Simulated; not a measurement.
# Run report: La5MnOs9Si10, geometry relaxation (part 3 of 3)

Continued. System: La5MnOs9Si10 (defect cell, 25 atoms in the cell). Method: DFT PBE, scalar-relativistic, plane waves, PAW, spin-polarised; cutoff 420 eV, 3×3×3 k-mesh, Gaussian smearing of 0.05 eV, collinear spins. It belongs to a series of runs on one base structure; here: Mn_Os, charge +0, atoms relaxed at the host's cell.

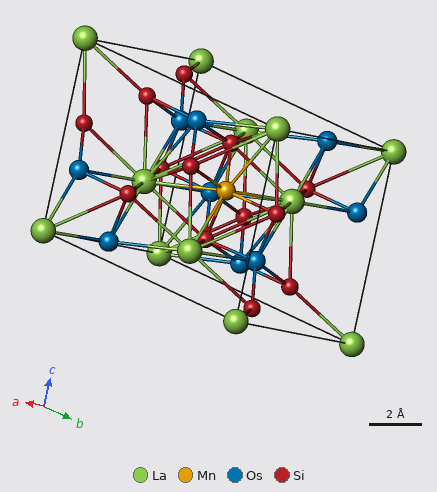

Figure 1. The geometry at step 3 of the log (ball-and-stick view of the cell of the calculation, seen at an oblique angle).

Output, continued
```
  k-point 2 ↑: bands = ["-70.3254", "-70.3239", "-70.3216", "-70.3200", "-70.3198", "-70.3184", "-70.3161", "-70.3147", "-70.2664", "-65.2630", "-34.0830", "-34.0826", "-33.8850", "-29.9712", "-29.9610", "-29.9581", "-29.9567", "-29.9332", "-29.9215", "-29.9086", "-29.9002", "-29.8653", "-29.8628", "-29.8491", "-29.8413", "-29.8123", "-29.8056", "-29.7931", "-29.7905", "-29.7612", "-29.7553", "-29.7084", "-29.7040", "-29.6978", "-29.6957", "-29.6881", "-29.6862", "-29.6808", "-29.6777", "-29.6374", "-16.9590", "-16.9483", "-16.9425", "-16.9369", "-16.9104", "-1.0944", "-1.0396", "-0.9411", "-0.9317", "-0.9174", "-0.8478", "-0.8155", "-0.8062", "-0.7716", "-0.7675", "-0.7506", "-0.7398", "-0.7279", "-0.7180", "-0.6769", "4.9249", "5.8651", "6.3144", "6.3299", "6.4323", "6.8057", "6.8653", "7.1403", "7.1902", "7.4089", "9.5736", "9.7826", "9.8659", "9.8841", "10.0511", "10.2562", "10.4427", "10.6549", "10.7875", "10.8297", "11.1504", "11.1896", "11.2481", "11.3883", "11.4097", "11.4699", "11.5618", "11.6977", "11.7153", "11.8083", "11.8816", "11.9418", "12.0170", "12.1006", "12.1468", "12.1863", "12.2375", "12.2504", "12.2881", "12.4500", "12.6221", "12.8138", "12.8522", "12.9249", "12.9766", "13.0046", "13.2086", "13.2339", "13.2449", "13.2792", "13.3158", "13.3813", "13.4364", "13.5419", "13.5836", "13.7383", "13.7664", "13.8190", "13.8937", "14.0194", "14.2336", "14.2558", "14.3718", "14.4750", "14.6378", "14.7545", "14.8488", "14.9633", "15.0847", "15.4865", "15.5499", "15.6241", "15.7175", "16.0153", "16.3028", "16.4540", "16.7558", "16.8031", "16.9554", "16.9929", "17.0809", "17.1671", "17.2567", "17.2958", "17.3667", "17.4770", "17.5394", "17.5727", "17.5925", "17.6339", "17.6476", "17.6774", "17.6883", "17.7109", "17.7266"]
  k-point 13 ↓: bands = ["-70.3213", "-70.3174", "-70.3173", "-70.3171", "-70.3134", "-70.3132", "-70.3131", "-70.3095", "-70.2571", "-62.5254", "-31.3960", "-31.3956", "-31.2069", "-29.9588", "-29.9559", "-29.9528", "-29.9527", "-29.9201", "-29.9200", "-29.9085", "-29.9066", "-29.8584", "-29.8582", "-29.8308", "-29.8282", "-29.8039", "-29.8038", "-29.7874", "-29.7850", "-29.7527", "-29.7526", "-29.7024", "-29.6914", "-29.6914", "-29.6906", "-29.6763", "-29.6758", "-29.6757", "-29.6679", "-29.6264", "-16.9663", "-16.9487", "-16.9485", "-16.9479", "-16.9211", "-1.0518", "-1.0466", "-1.0436", "-1.0432", "-0.8976", "-0.8032", "-0.7983", "-0.7923", "-0.7921", "-0.7572", "-0.7565", "-0.7561", "-0.7379", "-0.7117", "-0.7117", "5.2268", "6.1042", "6.1043", "6.1256", "6.2073", "6.5255", "7.2931", "7.2934", "7.3229", "7.4146", "9.6993", "9.6996", "9.6999", "9.7741", "9.8798", "10.2766", "10.2767", "10.3734", "10.5250", "11.0120", "11.0121", "11.2244", "11.4051", "11.4055", "11.4065", "11.5891", "11.7681", "11.7754", "11.7758", "11.8636", "11.8973", "11.9238", "11.9242", "12.0909", "12.1213", "12.2908", "12.2912", "12.3013", "12.5359", "12.6471", "12.8284", "12.8285", "13.0056", "13.0511", "13.0518", "13.2259", "13.3499", "13.3686", "13.3688", "13.5447", "13.5954", "13.5958", "13.6481", "13.8066", "13.9127", "13.9132", "13.9513", "14.0546", "14.3158", "14.3162", "14.4280", "14.4736", "14.7618", "14.8027", "14.9934", "14.9936", "15.4558", "15.5258", "15.5263", "15.5897", "15.8529", "15.9777", "16.0353", "16.0359", "16.7693", "16.8361", "16.8466", "16.8468", "16.8549", "16.9989", "17.3245", "17.3699", "17.3708", "17.3736", "17.4539", "17.4540", "17.5331", "17.5468", "17.5601", "17.5605", "17.7238", "17.7713", "17.7856", "17.7912", "17.7924"]
--- Relaxed structure (4 steps of the walk, 4 accepted, 0 SCFs on fresh bases) ---
  F+E_penalty+E_count = -143984.95526202 eV   max|allowed force component| = 1.222e-2 eV/Å
  atoms:
    - { symbol: La, position: [0.4014207720213194, 0.8020567613295103, 0.6008643284553875] }
    - { symbol: La, position: [0.20002293749988964, 0.40040734898413843, 0.7995487181261618] }
    - { symbol: La, position: [-0.0013104448981702298, 0.00029884596900847546, -0.0003323600789863387] }
    - { symbol: La, position: [0.5997302861380357, 0.2001511438568638, 0.3979712312617373] }
    - { symbol: La, position: [0.8003948039560793, 0.5991656420134284, 0.1996154039528974] }
    - { symbol: Mn, position: [0.6999658875852033, 0.6502641060571672, 0.5494421049078695] }
    - { symbol: Os, position: [0.49851675578458776, 0.25108010023901667, 0.7492394152623689] }
    - { symbol: Os, position: [0.2991085645856911, 0.8483574257835077, 0.9488980403456495] }
    - { symbol: Os, position: [0.9015373915835405, 0.051649222608564305, 0.3516789897548989] }
    - { symbol: Os, position: [0.10101423918072397, 0.4507474577669942, 0.14837379300679535] }
    - { symbol: Os, position: [0.5033814194846927, 0.7496441667115004, 0.2553490018459249] }
    - { symbol: Os, position: [0.30668540051654397, 0.35454696640360883, 0.4503089539263323] }
    - { symbol: Os, position: [0.09341272146090741, 0.9445242167527911, 0.6469798697022027] }
    - { symbol: Os, position: [0.7000727253083215, 0.15048530733345883, 0.04959764167943487] }
    - { symbol: Os, position: [0.8966030977789531, 0.5528975418912276, 0.8454037537128313] }
    - { symbol: Si, position: [0.39782959131040985, 0.1623646898684893, 0.9615445516994949] }
    - { symbol: Si, position: [0.20004230770064182, 0.7648530418780279, 0.16394072384157027] }
    - { symbol: Si, position: [0.0023105069430800727, 0.36464551391631755, 0.36368656982485764] }
    - { symbol: Si, position: [0.5985836182626595, 0.5680951258519646, 0.7693932667386163] }
    - { symbol: Si, position: [0.80140370754751, 0.9715101135053918, 0.5684607850202339] }
    - { symbol: Si, position: [0.3978779215631778, 0.4306168975975665, 0.22833357011718522] }
    - { symbol: Si, position: [0.20002778014863248, 0.035977206925892694, 0.4350679933356467] }
    - { symbol: Si, position: [0.0021887842771341716, 0.6314095190827269, 0.6319647974959566] }
    - { symbol: Si, position: [0.6001048717837085, 0.8363301008939443, 0.03765896186673062] }
    - { symbol: Si, position: [0.7999603659767259, 0.23849172047889244, 0.8353655917982011] }
--- Löwdin populations: 25 sites ---
  site symbol       q [e]    m [muB]
     0     La     10.8924    -0.0223
     1     La     10.8944    -0.0376
     2     La     10.8924    -0.0223
     3     La     10.8926    -0.0223
     4     La     10.8926    -0.0223
     5     Mn     14.3933     2.7073
     6     Os     15.7424     0.0119
     7     Os     15.7426     0.0119
     8     Os     15.7425     0.0119
     9     Os     15.7425     0.0119
    10     Os     15.7474     0.0061
    11     Os     15.7473     0.0064
    12     Os     15.7474     0.0061
    13     Os     15.7487     0.0215
    14     Os     15.7473     0.0063
    15     Si      4.1078    -0.0107
    16     Si      4.1147    -0.0122
    17     Si      4.1079    -0.0107
    18     Si      4.1884    -0.0516
    19     Si      4.1883    -0.0516
    20     Si      4.1884    -0.0516
    21     Si      4.1148    -0.0122
    22     Si      4.1883    -0.0516
    23     Si      4.1078    -0.0107
    24     Si      4.1079    -0.0107
  spilling = 0.007951 (of n_electrons = 254.000000)
```

File populations.tsv
```
# site	symbol	l	j	q_up	q_dn
# orbitals = lowdin
# n_electrons = 254.000000
# spilling = 0.007951
# projection_atom_La: [Kr 4d10] 4f0 5s2 5p6 5d1 6s2
0	La	0_5S	-	0.972259	0.972250
0	La	0_6S	-	0.239428	0.240458
0	La	1_5P	-	2.980141	2.981016
0	La	2_5D	-	1.127758	1.146033
0	La	3_4F	-	0.115466	0.117634
1	La	0_5S	-	0.972233	0.972328
1	La	0_6S	-	0.235512	0.234899
1	La	1_5P	-	2.980105	2.981284
1	La	2_5D	-	1.125837	1.159861
1	La	3_4F	-	0.114713	0.117598
2	La	0_5S	-	0.972260	0.972251
2	La	0_6S	-	0.239426	0.240455
2	La	1_5P	-	2.980144	2.981020
2	La	2_5D	-	1.127728	1.145988
2	La	3_4F	-	0.115467	0.117632
3	La	0_5S	-	0.972253	0.972244
3	La	0_6S	-	0.239459	0.240481
3	La	1_5P	-	2.980135	2.981006
3	La	2_5D	-	1.127813	1.146055
3	La	3_4F	-	0.115501	0.117660
4	La	0_5S	-	0.972255	0.972246
4	La	0_6S	-	0.239443	0.240474
4	La	1_5P	-	2.980139	2.981010
4	La	2_5D	-	1.127778	1.146063
4	La	3_4F	-	0.115504	0.117663
5	Mn	0_3S	-	0.998378	0.998528
5	Mn	0_4S	-	0.262257	0.231424
5	Mn	1_3P	-	2.996160	2.995726
5	Mn	2_3D	-	4.293506	1.617368
6	Os	0_5S	-	0.984343	0.984380
6	Os	0_6S	-	0.302481	0.301421
6	Os	1_5P	-	2.990421	2.990508
6	Os	2_5D	-	3.599908	3.588937
7	Os	0_5S	-	0.984338	0.984375
7	Os	0_6S	-	0.302469	0.301407
7	Os	1_5P	-	2.990416	2.990502
7	Os	2_5D	-	3.600008	3.589057
8	Os	0_5S	-	0.984340	0.984377
8	Os	0_6S	-	0.302481	0.301423
8	Os	1_5P	-	2.990418	2.990505
8	Os	2_5D	-	3.599990	3.589015
9	Os	0_5S	-	0.984342	0.984379
9	Os	0_6S	-	0.302489	0.301429
9	Os	1_5P	-	2.990420	2.990506
9	Os	2_5D	-	3.599954	3.589016
10	Os	0_5S	-	0.984587	0.984550
10	Os	0_6S	-	0.303896	0.305430
10	Os	1_5P	-	2.990362	2.990888
10	Os	2_5D	-	3.597920	3.589804
11	Os	0_5S	-	0.984594	0.984557
11	Os	0_6S	-	0.303916	0.305452
11	Os	1_5P	-	2.990369	2.990895
11	Os	2_5D	-	3.597973	3.589552
12	Os	0_5S	-	0.984592	0.984555
12	Os	0_6S	-	0.303908	0.305441
12	Os	1_5P	-	2.990364	2.990891
12	Os	2_5D	-	3.597908	3.589737
13	Os	0_5S	-	0.984464	0.984502
13	Os	0_6S	-	0.302638	0.301803
13	Os	1_5P	-	2.990483	2.990701
13	Os	2_5D	-	3.607475	3.586597
14	Os	0_5S	-	0.984590	0.984553
14	Os	0_6S	-	0.303903	0.305439
14	Os	1_5P	-	2.990364	2.990890
14	Os	2_5D	-	3.597946	3.589650
15	Si	0_3S	-	0.624575	0.627983
15	Si	1_3P	-	1.424008	1.431266
16	Si	0_3S	-	0.627735	0.629432
16	Si	1_3P	-	1.423514	1.434043
17	Si	0_3S	-	0.624646	0.628053
17	Si	1_3P	-	1.423991	1.431242
18	Si	0_3S	-	0.633604	0.637001
18	Si	1_3P	-	1.434800	1.482962
19	Si	0_3S	-	0.633670	0.637077
19	Si	1_3P	-	1.434671	1.482877
20	Si	0_3S	-	0.633594	0.637011
20	Si	1_3P	-	1.434797	1.483012
21	Si	0_3S	-	0.627747	0.629441
21	Si	1_3P	-	1.423547	1.434101
22	Si	0_3S	-	0.633627	0.637039
22	Si	1_3P	-	1.434712	1.482943
23	Si	0_3S	-	0.624576	0.627981
23	Si	1_3P	-	1.423991	1.431241
24	Si	0_3S	-	0.624679	0.628086
24	Si	1_3P	-	1.423930	1.431220
```

Trajectory as extended XYZ (Å, eV, eV/Å), 4 frames, from step=1 to step=4
```
25
Lattice="-6.3573 -2.1191 -5.0243 2.1191 -6.3573 5.0243 -2.1191 6.3573 5.0243" Properties=species:S:1:pos:R:3:forces:R:3 step=1 energy=-143984.74708
La   -2.1191   -2.1191    5.0243    0.0019  -0.1044   0.0430
La   -2.1191    2.1191    5.0243   -0.0173  -0.0790  -0.0550
La    0.0000    0.0000    0.0000    0.0334  -0.0156   0.0018
La   -4.2382    0.0000    0.0000   -0.0408  -0.0376   0.0313
La   -4.2382   -4.2382    0.0000    0.0100  -0.0120  -0.0533
Mn   -4.1429   -2.1413    2.4797   -0.8805   0.0373   0.0873
Os   -4.2382    2.1191    2.5121    0.0621  -0.5083   0.2728
Os   -2.1191    0.0000    7.5364   -0.2233   0.0693   0.1133
Os   -6.3573    0.0000   -2.5121   -0.1000   0.0954   0.1027
Os    0.0000   -2.1191    2.5121    0.0186  -0.0818  -0.0857
Os   -2.1191   -4.2382    2.5121   -0.5170   0.2551   0.1204
Os   -2.1191    0.0000    2.5121   -0.3616  -0.5919  -0.0977
Os    0.0000   -2.1191    7.5364    0.1467   0.2579  -0.1481
Os   -4.2382   -2.1191   -2.5121    0.0040  -0.0053   0.0496
Os   -6.3573    0.0000    2.5121    0.5450  -0.3360   0.1532
Si   -4.2382    4.2382    3.6590   -0.0476  -0.0879   0.0561
Si    0.0000   -4.2382    3.6590   -0.0060   0.0120   0.1408
Si    0.0000    0.0000    3.6590    0.0261   0.0175   0.0527
Si   -4.2330   -0.1049    3.7009   -0.0388   1.0747  -0.3385
Si   -4.2815   -4.2181    3.6619    0.5836  -0.3580   0.1574
Si   -2.0996   -2.1459    1.3270    0.2870   0.3357  -0.1408
Si   -2.1191    2.1191    1.3653   -0.0211  -0.0377  -0.1012
Si   -0.0351   -0.0093    6.4056    0.5416   0.1632  -0.2893
Si   -2.1191   -6.3573    1.3653    0.0197  -0.1252  -0.0489
Si   -6.3573    2.1191    1.3653   -0.0258   0.0624  -0.0239
25
Lattice="-6.3573 -2.1191 -5.0243 2.1191 -6.3573 5.0243 -2.1191 6.3573 5.0243" Properties=species:S:1:pos:R:3:forces:R:3 step=2 energy=-143984.92172
La   -2.1231   -2.1498    5.0393    0.0238   0.1113  -0.0023
La   -2.1217    2.0977    5.0111    0.0255   0.0952   0.0857
La    0.0166   -0.0030    0.0045   -0.0572   0.0000   0.0427
La   -4.2486   -0.0143    0.0008    0.0621   0.0319  -0.1162
La   -4.2380   -4.2356   -0.0136   -0.0338   0.0014   0.0259
Mn   -4.2054   -2.1089    2.5232   -0.3506  -0.1186  -0.0958
Os   -4.2246    2.1013    2.5250   -0.0102   0.0501   0.0155
Os   -2.1053    0.0044    7.5238   -0.1425  -0.0018   0.0701
Os   -6.3673    0.0032   -2.4952    0.0298  -0.0040  -0.0582
Os   -0.0173   -2.1357    2.4846    0.1018   0.0043   0.0929
Os   -2.1495   -4.2106    2.5176   -0.0149  -0.0205   0.0170
Os   -2.1537   -0.0337    2.4975    0.0140  -0.1099   0.0562
Os    0.0453   -2.0907    7.5128   -0.1468   0.0150   0.0994
Os   -4.2329   -2.1257   -2.4993   -0.0243   0.0264  -0.0845
Os   -6.3205   -0.0264    2.5278   -0.0396  -0.1052  -0.0371
Si   -4.2115    4.2337    3.6446   -0.0481   0.0377   0.0094
Si    0.0001   -4.2404    3.6541   -0.0065  -0.0304   0.0186
Si   -0.0177   -0.0162    3.6385    0.0428   0.0303   0.0495
Si   -4.2315   -0.0145    3.7099    0.0227   0.2136   0.0759
Si   -4.2472   -4.2299    3.6944    0.1220  -0.2173   0.0981
Si   -2.1384   -2.1280    1.3186    0.3571  -0.0075  -0.1766
Si   -2.1171    2.1113    1.3646    0.0307   0.0193  -0.0597
Si   -0.0057    0.0095    6.3551    0.0727  -0.0494  -0.0899
Si   -2.1234   -6.3561    1.3823    0.0372   0.0184   0.0099
Si   -6.3504    2.1055    1.3837   -0.0673   0.0098  -0.0467
25
Lattice="-6.3573 -2.1191 -5.0243 2.1191 -6.3573 5.0243 -2.1191 6.3573 5.0243" Properties=species:S:1:pos:R:3:forces:R:3 step=3 energy=-143984.95249
La   -2.1217   -2.1253    5.0368   -0.0111  -0.0255  -0.0280
La   -2.1144    2.1177    5.0269   -0.0087  -0.0246  -0.0297
La    0.0058   -0.0054    0.0115    0.0158   0.0155  -0.0332
La   -4.2312   -0.0125   -0.0193   -0.0173   0.0048   0.0789
La   -4.2460   -4.2351   -0.0083    0.0197  -0.0120   0.0053
Mn   -4.2356   -2.1211    2.5122   -0.0161  -0.0137  -0.0038
Os   -4.2264    2.1102    2.5249    0.0299   0.0006  -0.0345
Os   -2.1166    0.0056    7.5269    0.0402  -0.0030  -0.0034
Os   -6.3641   -0.0025   -2.5033   -0.0433   0.0075  -0.0002
Os   -0.0001   -2.1371    2.5010   -0.0618  -0.0119  -0.0003
Os   -2.1485   -4.2091    2.5212   -0.0254  -0.0068  -0.0331
Os   -2.1514   -0.0462    2.5023   -0.0289   0.0628   0.0124
Os    0.0365   -2.0919    7.5286   -0.0103   0.0092  -0.0029
Os   -4.2371   -2.1225   -2.5143    0.0135  -0.0342   0.0160
Os   -6.3204   -0.0421    2.5208   -0.0034   0.0285  -0.0055
Si   -4.2251    4.2385    3.6473    0.0209  -0.0144   0.0104
Si    0.0024   -4.2447    3.6612    0.0132   0.0123   0.0134
Si   -0.0111   -0.0126    3.6426   -0.0201   0.0179   0.0403
Si   -4.2337    0.0093    3.7062    0.0293   0.0087   0.0671
Si   -4.2372   -4.2541    3.7039   -0.0242  -0.0316   0.0480
Si   -2.1103   -2.1304    1.3129    0.0838  -0.0141  -0.0115
Si   -2.1173    2.1096    1.3662   -0.0099   0.0131  -0.0060
Si   -0.0126   -0.0024    6.3419   -0.0108   0.0022  -0.0274
Si   -2.1228   -6.3501    1.3752    0.0045   0.0364  -0.0281
Si   -6.3499    2.1012    1.3804    0.0205  -0.0278  -0.0442
25
Lattice="-6.3573 -2.1191 -5.0243 2.1191 -6.3573 5.0243 -2.1191 6.3573 5.0243" Properties=species:S:1:pos:R:3:forces:R:3 step=4 energy=-143984.95526
La   -2.1256   -2.1297    5.0318    0.0035   0.0006  -0.0018
La   -2.1174    2.1136    5.0239    0.0014  -0.0005   0.0004
La    0.0097   -0.0012    0.0064   -0.0023  -0.0003   0.0044
La   -4.2319   -0.0133   -0.0081   -0.0008   0.0018  -0.0003
La   -4.2417   -4.2362   -0.0081    0.0016  -0.0017   0.0015
Mn   -4.2362   -2.1242    2.5108   -0.0012  -0.0010   0.0074
Os   -4.2249    2.1105    2.5212   -0.0045   0.0013  -0.0007
Os   -2.1146    0.0053    7.5271   -0.0014   0.0014  -0.0014
Os   -6.3671   -0.0031   -2.5031    0.0027  -0.0014  -0.0041
Os   -0.0014   -2.1363    2.5026    0.0035   0.0032  -0.0009
Os   -2.1527   -4.2091    2.5202   -0.0050   0.0012   0.0005
Os   -2.1526   -0.0411    2.5029    0.0027  -0.0073   0.0003
Os    0.0367   -2.0895    7.5268   -0.0038   0.0063   0.0035
Os   -4.2368   -2.1249   -2.5121    0.0016   0.0004  -0.0035
Os   -6.3198   -0.0404    2.5207    0.0032  -0.0018   0.0020
Si   -4.2227    4.2376    3.6480    0.0031  -0.0023  -0.0081
Si    0.0017   -4.2441    3.6614    0.0008   0.0009  -0.0028
Si   -0.0127   -0.0110    3.6477   -0.0012   0.0009  -0.0049
Si   -4.2319    0.0113    3.7125    0.0014   0.0004  -0.0122
Si   -4.2406   -4.2605    3.7108   -0.0045  -0.0004  -0.0044
Si   -2.1008   -2.1291    1.3117    0.0042  -0.0022   0.0059
Si   -2.1173    2.1133    1.3617   -0.0005  -0.0011   0.0041
Si   -0.0151   -0.0011    6.3365   -0.0035   0.0009   0.0036
Si   -2.1226   -6.3491    1.3761   -0.0001  -0.0015   0.0057
Si   -6.3504    2.0993    1.3761   -0.0011   0.0021   0.0059
```

Summary

```csv
quantity,value
outcome,converged
electrons treated,254
free energy,−143984.9553 eV
Fermi energy,15.057 eV
gap on the k-point mesh,none (metallic)
net moment of the cell,2.38 μB
integrated absolute moment,3.54 μB
final volume,451.24 Å³
largest force (length of the vector) at the end,0.012 eV/Å
hardware,"8 threads of Arm Neoverse V1, 24 GiB of memory available, shared host"
wall time,5.3 min (CPU time 41 min)
peak memory,3.7 GiB
```

Remarks

The electronic state found may not be the lowest one. Spin–orbit coupling is left out, which matters for Os.
